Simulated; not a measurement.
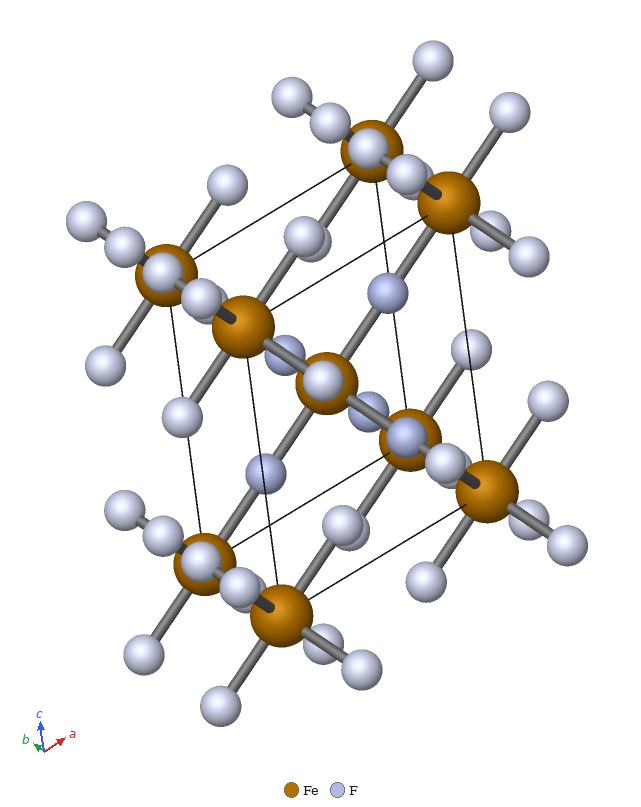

The image is a ball-and-stick drawing of a crystal, viewed slightly off an axis. The parallelepiped is the cell (the run's own, in a reduced setting). Bonds that leave the box are completed with the atoms at their other ends, in fainter colours.

```xyz
8
Lattice="-3.8899 0.0000 -3.8899 0.0000 -3.8899 -3.8899 -3.8899 -3.8899 0.0000" Properties=species:S:1:pos:R:3 pbc="T T T"
Fe    0.0000    0.0000    0.0000
F    -5.8349   -3.8899   -3.8899
F    -3.8899   -3.8899   -5.8349
F    -3.8899   -5.8349   -3.8899
Fe   -3.8899   -3.8899   -3.8899
F    -1.9450   -3.8899   -3.8899
F    -3.8899   -3.8899   -1.9450
F    -3.8899   -1.9450   -3.8899
```

Computed with DFT PBE, scalar-relativistic, plane waves, PAW. Settings: an energy cutoff of 420 eV, k-points about 0.35 Å⁻¹ apart, Gaussian smearing of 0.05 eV, collinear spins. The state is antiferromagnetic.

Q: Give the Bader charge of each element.

A: Fe +2.00 e; F -0.67 e. The transfer is large, as in an ionic solid.

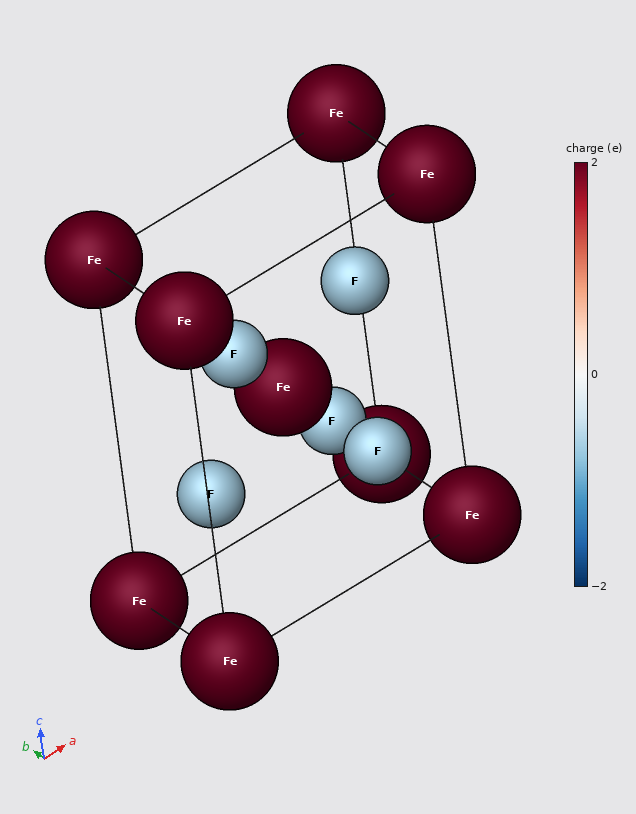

The atoms coloured by those charges.

It goes back to a structure type filled with these elements by a generator (whether the compound takes this form wasn't checked). Earlier steps of the study, as a rule a relaxation of our own, may have changed the cell and positions, so they can lie some per cent off the listed ones. A calculation with the program used it as input.

Run time: the run behind this (8 atoms in its input, 2 SCF iterations) took 60 s of wall time on 2 threads of Arm Neoverse V2, with a peak memory of 0.88 GiB. Command: `dft run input.yaml --threads 2 --pin off --max-ram 2662MiB --backend cpu --events-out ev --progress --plain --runs-dir out`. The host was shared with other jobs. The program was a development build.
